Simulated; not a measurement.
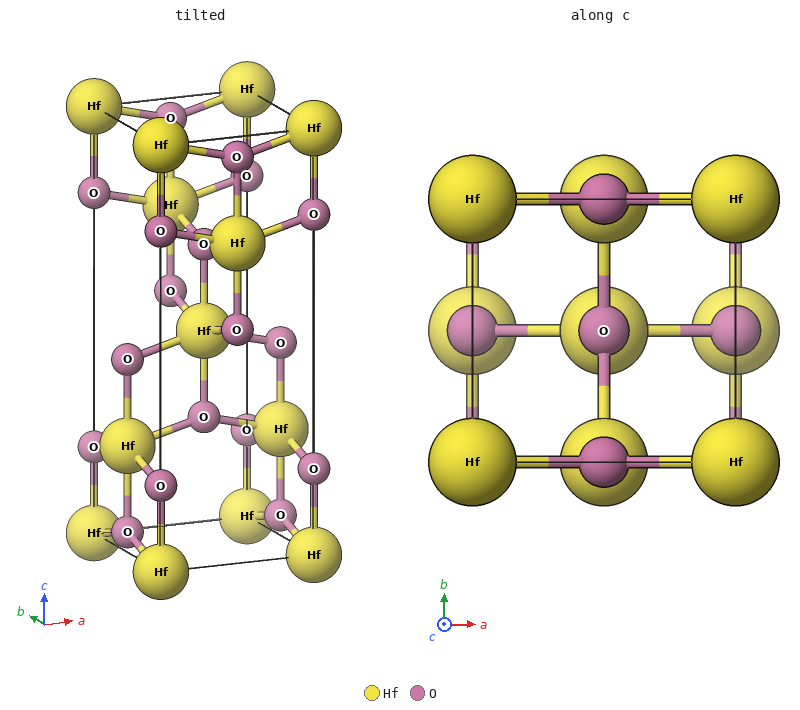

Crystal structure, ball-and-stick style, seen slightly off an axis and along the c axis. Thin lines show the conventional unit cell, with boundary atoms drawn in all their periodic places.

HfO2, anatase, space group I4_1/amd (No. 141), a = 3.993 Å, b = 3.993 Å, c = 10.545 Å, α = 90.00°, β = 90.00°, γ = 90.00°. Origin of the cell: a structure type filled with these elements by a generator (whether the compound takes this form wasn't checked). Earlier steps of the study may have refined or changed the cell and positions. A calculation with the program used it as input.

This one geometry was computed with an electronic-structure code (DFT, plane waves, PAW) at six levels of theory: PBE with spin-orbit coupling, LDA, dielectric-dependent PBE0 (fraction 1/eps_inf of PBE), HSE06, PBE and PBE0. It was relaxed beforehand with r2SCAN.

> Which level gives the highest pressure at this volume, and what does that say about its equilibrium volume?

Highest: PBE with spin-orbit coupling (4.1 GPa) and PBE (4.3 GPa), which points to the largest equilibrium volume. Lowest, with the smallest volume: LDA (-6.2 GPa). Levels within 0.5 GPa of each other can't be told apart.

> How does the band gap change with the level of theory?

LDA: a gap of 4.27 eV, indirect; PBE with spin-orbit coupling: a gap of 4.46 eV, indirect; PBE: a gap of 4.46 eV, indirect; HSE06: a gap of 6.13 eV, indirect; dielectric-dependent PBE0 (fraction 1/eps_inf of PBE): a gap of 6.81 eV, indirect; PBE0: a gap of 6.88 eV, indirect.

> Collect the results in a table.

| level | cutoff (eV) | k-mesh of the run's cell | gap (eV) | pressure (GPa) |
| --- | --- | --- | --- | --- |
| PBE with spin-orbit coupling | 420 | 10×10×10 | 4.46 | 4.1 |
| LDA | 420 | 10×10×10 | 4.27 | -6.2 |
| dielectric-dependent PBE0 (fraction 1/eps_inf of PBE) | 420 | 6×6×6 | 6.81 | 0.4 |
| HSE06 | 420 | 6×6×6 | 6.13 | 0.2 |
| PBE | 420 | 10×10×10 | 4.46 | 4.3 |
| PBE0 | 420 | 6×6×6 | 6.88 | 0.3 |

Gaps are taken on the k-mesh, the band path or extra points of each run.

Cost: 6 timed runs behind this (inputs of 6 atoms) took 7.7 s to 2.1 min of wall time each (median 58 s), on 2 threads of AMD EPYC 7R13 (Zen 3), plus one NVIDIA H100 GPU for 4 of the runs. For example: LDA single point, 7.7 s on 2 threads; PBE band structure, 9.1 s on 2 threads; PBE0 single point, 99 s on one NVIDIA H100 GPU, with 2 threads; HSE06 single point, 1.8 min on one NVIDIA H100 GPU, with 2 threads. This isn't a like-for-like benchmark. The hosts were shared, so the times are rough. The program was a development build.
